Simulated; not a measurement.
## TiPbO3: single-point calculation (part 1 of 2)

- system: TiPbO3 (slab, 25 atoms in the cell)
- method: DFT PBEsol, scalar-relativistic, plane waves, PAW, no spin polarisation

It belongs to a series of runs on one base structure; here: vacuum without dipole correction: 5. Figures and captions count atoms from 1; the log counts them from 0 in places.

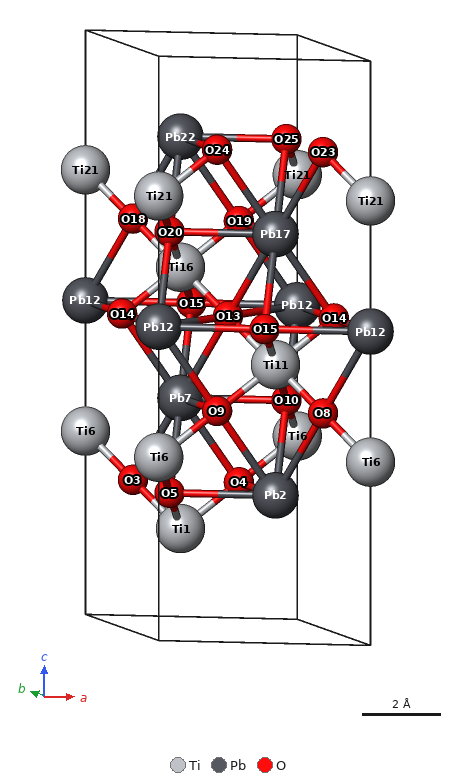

The structure as given in the input (ball-and-stick view of the cell of the calculation, seen slightly off an axis; atoms are numbered from 1 in the order of the input). An atom can appear more than once, as a periodic image.

**Input file**
```yaml
crystal:
  lattice:
    - [5.5427679635, 0.0, 0.0]
    - [-2.7713839818, 4.8001778637, 0.0]
    - [0.0, 0.0, 15.1827149549]
  atoms:
    - { symbol: Ti, position: [0.3333333333, 0.6666666667, 0.1646609323] }
    - { symbol: Pb, position: [0.6666666667, 0.3333333333, 0.2391807252] }
    - { symbol: O, position: [0.1666666667, 0.8333333333, 0.2391807252] }
    - { symbol: O, position: [0.6666666667, 0.8333333333, 0.2391807252] }
    - { symbol: O, position: [0.1666666667, 0.3333333333, 0.2391807252] }
    - { symbol: Ti, position: [0.0, 0.0, 0.313700518] }
    - { symbol: Pb, position: [0.3333333333, 0.6666666667, 0.3882203108] }
    - { symbol: O, position: [0.8333333333, 0.1666666667, 0.3882203108] }
    - { symbol: O, position: [0.3333333333, 0.1666666667, 0.3882203108] }
    - { symbol: O, position: [0.8333333333, 0.6666666667, 0.3882203108] }
    - { symbol: Ti, position: [0.6666666667, 0.3333333333, 0.4627401036] }
    - { symbol: Pb, position: [0.0, 0.0, 0.5372598964] }
    - { symbol: O, position: [0.5, 0.5, 0.5372598964] }
    - { symbol: O, position: [0.0, 0.5, 0.5372598964] }
    - { symbol: O, position: [0.5, 0.0, 0.5372598964] }
    - { symbol: Ti, position: [0.3333333333, 0.6666666667, 0.6117796892] }
    - { symbol: Pb, position: [0.6666666667, 0.3333333333, 0.686299482] }
    - { symbol: O, position: [0.1666666667, 0.8333333333, 0.686299482] }
    - { symbol: O, position: [0.6666666667, 0.8333333333, 0.686299482] }
    - { symbol: O, position: [0.1666666667, 0.3333333333, 0.686299482] }
    - { symbol: Ti, position: [0.0, 0.0, 0.7608192748] }
    - { symbol: Pb, position: [0.3333333333, 0.6666666667, 0.8353390677] }
    - { symbol: O, position: [0.8333333333, 0.1666666667, 0.8353390677] }
    - { symbol: O, position: [0.3333333333, 0.1666666667, 0.8353390677] }
    - { symbol: O, position: [0.8333333333, 0.6666666667, 0.8353390677] }
basis:
  ecutwfc: 420
kpoints:
  mp_grid: { grid: [6, 6, 1] }
hamiltonian:
  xc: pbesol
scf:
  occupations: { method: gaussian, width: 0.05 }
output:
  forces: true
  stress: true
  eigenvalues: true
```

Machine: 4 threads of Arm Neoverse V2, 24 GiB of memory available, shared host.

Launched with:
```bash
dft run input.yaml --threads 4 --pin off --max-ram 9216MiB --backend cpu --events-out ev --progress --plain --runs-dir out
```

**The program's output**
```
Engine: dft, aarch64-unknown-linux-gnu
Pseudopotentials: kind: paw
Pseudopotential: Ti, paw, valence charge 12, recommended cutoff 420 eV (normal), Ti.paw
Pseudopotential: Pb, paw, valence charge 14, recommended cutoff 420 eV (normal), Pb.paw
Pseudopotential: O, paw, valence charge 6, recommended cutoff 420 eV (normal), O.paw
Functional definition: PBEsol
  exchange = pbesol_x
  correlation = pbesol_c
Crystal: 25 atoms, lattice volume = 403.955 Å³
Basis set: ecut = 420 eV, 7875 PW (Γ), exchange–correlation on 80×80×216 points (8 copies of the dense FFT grid, shifted against one another)
Bands: 135, of which v1, the nominal top of the filled ones, is band 110 counted from 1 (109 counted from 0)
Symmetry: 6 space group operations
Space group: P3m1 (ITA 156), of the structure as read, at distance tolerance 7.4e-5 Å
k-points: 7 of 36 (time reversal used)
Non-local potential: Ti, projectors of the file, l = 0: 3, l = 1: 2, l = 2: 3, l = 3: 1
Non-local potential: Pb, projectors of the file, l = 0: 2, l = 1: 2, l = 2: 2, l = 3: 2
Non-local potential: O, projectors of the file, l = 0: 2, l = 1: 2, l = 2: 1
PAW form: soft (Blöchl's): semilocal exchange-correlation on the pseudo side does not see the compensation charge
PAW frozen core: Ti, regenerated for the run's functional, and the local potential with it (the file was generated under x = pbe(κ = 0.804, μ = 0.2195149727645171), c = pbe(β = 0.06672455060314922))
PAW frozen core: Pb, regenerated for the run's functional, and the local potential with it (the file was generated under x = pbe(κ = 0.804, μ = 0.2195149727645171), c = pbe(β = 0.06672455060314922))
PAW frozen core: O, regenerated for the run's functional, and the local potential with it (the file was generated under x = pbe(κ = 0.804, μ = 0.2195149727645171), c = pbe(β = 0.06672455060314922))
PAW one-centre angular grid: Ti, 590 points (default); XC on 64 Gauss nodes
PAW one-centre angular grid: Pb, 590 points (default); XC on 64 Gauss nodes
PAW one-centre angular grid: O, 110 points (default); XC on 64 Gauss nodes
Initial density: superposition of atomic densities (neutral atoms: chi_scale 0, normalization atom), corrected by the library's trained network
Initial wavefunctions: pseudopotential atomic-orbital guess
Functional: x = pbesol(κ = 0.804, μ = 0.12345679012345678), c = pbesol(β = 0.046)
SCF iter   1: F=—  HF=-79569.597604 eV  |F-HF|=—  |Δ(HF+E_count)|=         —  Δρ=3.73e-2  dr2=3.26e1  ethr=1.77e-3  ⟨swp⟩=5.9  Hψ=3830  notcnv=0  defer=6
preconditioner: auto → Resta (q_TF=auto, 2.466 Å⁻¹)  ε∞=5.2  [insulator: Δε(μ)=1.596 eV  Ē_g=12.094 eV  σ=0.050 eV  W_gap=1.00  n_scr=106 (ndim 8)  ℏωp=24.8 eV  f_vac=0.201  D(μ)=0.00/eV (n_scr^D=0)  ε∞_Penn≈5.2]
SCF iter   2: F=—  HF=-79587.767341 eV  |F-HF|=—  |Δ(HF+E_count)|=    1.82e1  Δρ=2.66e-1  dr2=1.29e3  ethr=1.77e-3  ⟨swp⟩=3.0  Hψ=1995  notcnv=0  defer=124  recentre
preconditioner: auto → LDOS  [metal: Δε(μ)=0.008 eV  Ē_g=11.779 eV  σ=0.050 eV  W_gap=0.09  n_scr=106 (ndim 8)  ℏωp=24.8 eV  f_vac=0.204  D(μ)=14.36/eV (n_scr^D=108)  β→1.0]
SCF iter   3: F=—  HF=-79569.445907 eV  |F-HF|=—  |Δ(HF+E_count)|=    1.83e1  Δρ=3.68e-2  dr2=3.21e1  ethr=1.77e-3  ⟨swp⟩=3.1  Hψ=1938  notcnv=0  defer=120
SCF iter   4: F=—  HF=-79568.682071 eV  |F-HF|=—  |Δ(HF+E_count)|=   7.64e-1  Δρ=3.38e-2  dr2=2.90e1  ethr=1.77e-3  ⟨swp⟩=1.7  Hψ=1043  notcnv=0  defer=79
automatic band count: iteration 4 solves 127 bands in place of 135: the levels show a gap, and the empty bands left out lie too high to hold charge; the band table lists the bands solved (type scf.n_extra_bands for more)
SCF iter   5: F=—  HF=-79567.763459 eV  |F-HF|=—  |Δ(HF+E_count)|=   9.19e-1  Δρ=3.12e-2  dr2=2.52e1  ethr=1.77e-3  ⟨swp⟩=2.1  Hψ=847  notcnv=0  defer=79
SCF iter   6: F=—  HF=-79566.575687 eV  |F-HF|=—  |Δ(HF+E_count)|=    1.19e0  Δρ=3.27e-2  dr2=1.49e1  ethr=1.77e-3  ⟨swp⟩=2.3  Hψ=1081  notcnv=0  defer=75
SCF iter   7: F=—  HF=-79566.653024 eV  |F-HF|=—  |Δ(HF+E_count)|=   7.73e-2  Δρ=2.95e-2  dr2=1.97e1  ethr=1.77e-3  ⟨swp⟩=4.9  Hψ=1977  notcnv=0  defer=66
automatic band count: iteration 7 solves 135 bands in place of 127: the levels no longer show a gap clear of their residuals, so the SCF keeps every band
SCF iter   8: F=—  HF=-79566.374233 eV  |F-HF|=—  |Δ(HF+E_count)|=   2.79e-1  Δρ=8.24e-3  dr2=1.81e0  ethr=1.77e-3  ⟨swp⟩=1.7  Hψ=1099  notcnv=0  defer=80
SCF iter   9: F=—  HF=-79566.492395 eV  |F-HF|=—  |Δ(HF+E_count)|=   1.18e-1  Δρ=2.45e-2  dr2=1.37e1  ethr=8.22e-4  ⟨swp⟩=1.0  Hψ=820  notcnv=0  defer=120  recentre
SCF iter  10: F=—  HF=-79566.431391 eV  |F-HF|=—  |Δ(HF+E_count)|=   6.10e-2  Δρ=2.59e-2  dr2=8.68e0  ethr=8.22e-4  ⟨swp⟩=2.1  Hψ=883  notcnv=0  defer=120
SCF iter  11: F=—  HF=-79566.352824 eV  |F-HF|=—  |Δ(HF+E_count)|=   7.86e-2  Δρ=9.70e-3  dr2=8.69e-1  ethr=8.22e-4  ⟨swp⟩=2.0  Hψ=1128  notcnv=0  defer=102
SCF iter  12: F=—  HF=-79566.398290 eV  |F-HF|=—  |Δ(HF+E_count)|=   4.55e-2  Δρ=2.42e-2  dr2=1.15e1  ethr=3.95e-4  ⟨swp⟩=2.0  Hψ=896  notcnv=0  defer=113  recentre
SCF iter  13: F=—  HF=-79566.333059 eV  |F-HF|=—  |Δ(HF+E_count)|=   6.52e-2  Δρ=3.94e-3  dr2=2.73e-1  ethr=3.95e-4  ⟨swp⟩=1.1  Hψ=829  notcnv=0  defer=113
SCF iter  14: F=—  HF=-79566.332662 eV  |F-HF|=—  |Δ(HF+E_count)|=   3.98e-4  Δρ=2.86e-3  dr2=1.87e-1  ethr=1.24e-4  ⟨swp⟩=1.1  Hψ=978  notcnv=0  defer=118
SCF iter  15: F=—  HF=-79566.330435 eV  |F-HF|=—  |Δ(HF+E_count)|=   2.23e-3  Δρ=1.15e-3  dr2=5.97e-3  ethr=8.48e-5  ⟨swp⟩=1.3  Hψ=946  notcnv=0  defer=118
SCF iter  16: F=—  HF=-79566.330083 eV  |F-HF|=—  |Δ(HF+E_count)|=   3.52e-4  Δρ=6.90e-4  dr2=8.36e-3  ethr=2.71e-6  ⟨swp⟩=2.0  Hψ=973  notcnv=0  defer=118
SCF iter  17: F=—  HF=-79566.329953 eV  |F-HF|=—  |Δ(HF+E_count)|=   1.30e-4  Δρ=3.77e-4  dr2=2.72e-3  ethr=2.71e-6  ⟨swp⟩=1.6  Hψ=833  notcnv=0  defer=118
SCF iter  18: F=—  HF=-79566.329889 eV  |F-HF|=—  |Δ(HF+E_count)|=   6.41e-5  Δρ=1.67e-4  dr2=4.24e-4  ethr=1.24e-6  ⟨swp⟩=1.4  Hψ=832  notcnv=0  defer=118
SCF iter  19: F=—  HF=-79566.329895 eV  |F-HF|=—  |Δ(HF+E_count)|=   6.31e-6  Δρ=9.01e-5  dr2=7.54e-5  ethr=1.93e-7  ⟨swp⟩=2.0  Hψ=908  notcnv=0  defer=118
SCF iter  20: F=—  HF=-79566.330031 eV  |F-HF|=—  |Δ(HF+E_count)|=   1.36e-4  Δρ=5.79e-5  dr2=3.32e-5  ethr=3.43e-8  ⟨swp⟩=2.0  Hψ=1116  notcnv=0  defer=118
SCF iter  21: F=—  HF=-79566.330032 eV  |F-HF|=—  |Δ(HF+E_count)|=   7.82e-7  Δρ=3.23e-5  dr2=6.88e-6  ethr=1.51e-8  ⟨swp⟩=2.0  Hψ=1114  notcnv=0  defer=118
SCF iter  22: F=—  HF=-79566.330033 eV  |F-HF|=—  |Δ(HF+E_count)|=   5.25e-7  Δρ=2.07e-5  dr2=2.74e-6  ethr=3.13e-9  ⟨swp⟩=2.0  Hψ=1551  notcnv=0  defer=118
SCF iter  23: F=—  HF=-79566.330033 eV  |F-HF|=—  |Δ(HF+E_count)|=   1.78e-8  Δρ=8.08e-6  dr2=5.33e-7  ethr=1.24e-9  ⟨swp⟩=2.0  Hψ=1054  notcnv=0  defer=118
SCF iter  24: F=—  HF=-79566.330033 eV  |F-HF|=—  |Δ(HF+E_count)|=   9.03e-8  Δρ=4.37e-6  dr2=2.80e-7  ethr=2.42e-10  ⟨swp⟩=2.0  Hψ=877  notcnv=0  defer=118
SCF iter  25: F=-79566.330033 eV  HF=-79566.330033 eV  |F-HF|=5.16e-8  |Δ(HF+E_count)|=   5.69e-8  Δρ=2.86e-6  dr2=7.43e-8  ethr=4.55e-11  ⟨swp⟩=12.9  Hψ=5904  notcnv=0
SCF 1 converged in 25 iterations: F = -79566.330033 eV  dr2 = 7.43e-8
  greatest PAW one-centre occupation: 0.999 electrons in one spin orbital (limit 2), on the Ti atom at site 20 (counted from 0), in its partial waves of l = 0
```

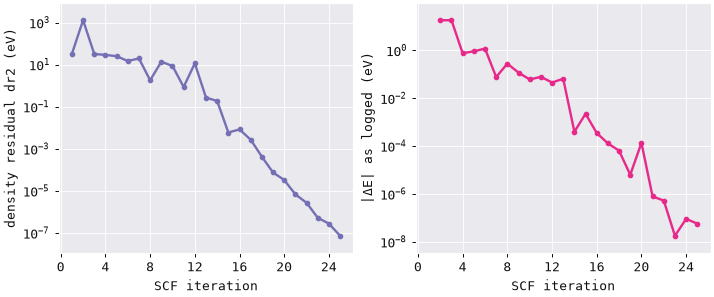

Convergence of the self-consistent field: density residual dr2 and size of the energy change against the SCF iteration. The residual falls unevenly and jumps up by a factor of two or more 3 times on the way down.

```
SCF converged after 25 iterations
Free energy (F): -79566.330033 eV
Harris-Foulkes:  -79566.330033 eV  (|F-HF|=5.16e-8)
Internal energy: -79566.291096 eV  (E = F + TS)
E sigma→0 (E₀):  -79566.310565 eV
Entropy (-TS):   -0.038937 eV (-1.557 meV/atom)
Fermi energy:    7.801964 eV
--- Per-component energies (eV) ---
  E_band       = -1595.426946
  E_kinetic    = 5395.251405
  E_local      = -40498.689798  (includes V_loc(G=0)·N_el)
  E_nonlocal   = 2512.486359
  E_hartree    = 18341.824327
  E_xc         = -2674.341238
  E_vxc        = -2676.065613  (∫ρ·V_xc dr)
  E_paw        = -58643.059184  (= ΣΔE_a)
  E_vpaw       = -3012.062328  (= ΣTr[D̂ρ^β])
  E_aug_tail   = 0.036558  (compensation charges beyond the density's cutoff)
  E_ewald      = -4001.336349
  E_core_change = 1.536823  (= ΣΔE_core)
  E_smearing   = -0.038937  (= −TS)
  E_closure    = 0.000000  (closes the sum)
  Σ components = -79566.330033   (vs F -79566.330033, Δ=0.00e0)
--- Forces (eV/Å), atoms counted from 1 ---
  atom   1  Ti     0.00000000    -0.00000000     5.19021391
  atom   2  Pb     0.00000000     0.00000000     1.34440227
  atom   3  O      1.45645933    -0.84088718    -2.23912851
  atom   4  O     -1.45645933    -0.84088718    -2.23912851
  atom   5  O     -0.00000000     1.68177437    -2.23912851
  atom   6  Ti     0.00000000    -0.00000000     1.06392135
  atom   7  Pb     0.00000000     0.00000000     1.03594406
  atom   8  O      0.19287848    -0.11135845    -1.05878765
  atom   9  O     -0.19287848    -0.11135845    -1.05878765
  atom  10  O     -0.00000000     0.22271689    -1.05878765
  atom  11  Ti     0.00000000    -0.00000000     1.99244907
  atom  12  Pb     0.00000000     0.00000000     1.05036483
  atom  13  O      0.35313170    -0.20388068    -1.03804178
  atom  14  O     -0.35313170    -0.20388068    -1.03804178
  atom  15  O     -0.00000000     0.40776136    -1.03804178
  atom  16  Ti     0.00000000    -0.00000000     1.99919566
  atom  17  Pb     0.00000000    -0.00000000     1.76865203
  atom  18  O      0.79509954    -0.45905094    -1.08909886
  atom  19  O     -0.79509954    -0.45905094    -1.08909886
  atom  20  O     -0.00000000     0.91810187    -1.08909886
  atom  21  Ti     0.00000000    -0.00000000     3.13015611
  atom  22  Pb    -0.00000000     0.00000000    -0.13764961
  atom  23  O      0.73682675    -0.42540712    -0.72072460
  atom  24  O     -0.73682675    -0.42540712    -0.72072460
  atom  25  O     -0.00000000     0.85081425    -0.72072460
  max |Σ_I F_I| component: 3.05e-4 eV/Å
--- Stress (GPa, compression-positive) ---
       -2.891884       0.000000      -0.000000
        0.000000      -2.891884       0.000000
       -0.000000       0.000000      -4.251043
  P = ⅓ Tr σ = -3.3449 GPa (-33.449 kbar)
--- Band table (eV; the first three rows and the last of 7) ---
```

Time and hardware: the PBEsol single point behind this (25 atoms in its input) took 25 s of wall time on 4 threads of Arm Neoverse V2. The machine was shared, so the time is rough. The program was a development build.
